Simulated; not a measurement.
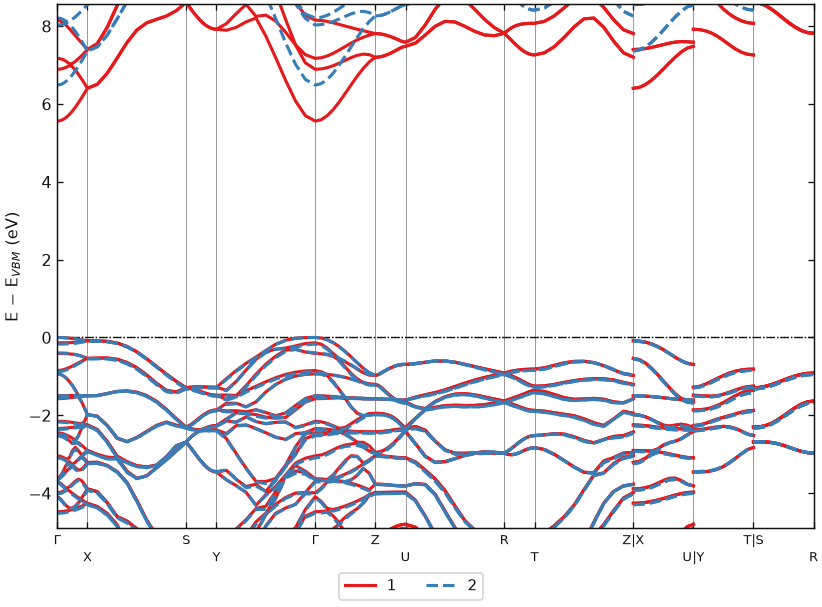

Band structures of SiO$_{2}$, space group Pnma, 12 atoms in the cell, by two methods on the same cell. Each is counted from its own valence-band top.

**Which curve is which? The methods: LDA, r2SCAN.**

1 is LDA; 2 is r2SCAN. LDA gives a gap of 5.56 eV along the path and r2SCAN gives a gap of 6.49 eV along the path.

Settings. LDA: DFT LDA, scalar-relativistic, plane waves, PAW, no spin polarisation, 4×8×6 k mesh, 420 eV cutoff, Gaussian smearing of 0.02 eV. r2SCAN: DFT r2SCAN, scalar-relativistic, plane waves, PAW, no spin polarisation, 4×8×6 k mesh, 500 eV cutoff, Gaussian smearing of 0.02 eV.

The structure is an invented one, so it need not be a known or stable phase. The atoms aren't at rest in this cell (largest force 0.5 eV/Å), so the relaxed material can differ.

Time and hardware: of two timed runs behind this (inputs of 12 atoms), the shorter needed 1.9 min of wall time and the longer 3.3 min, on one thread of Arm Neoverse V1. The hosts were shared, and the program was a development build.
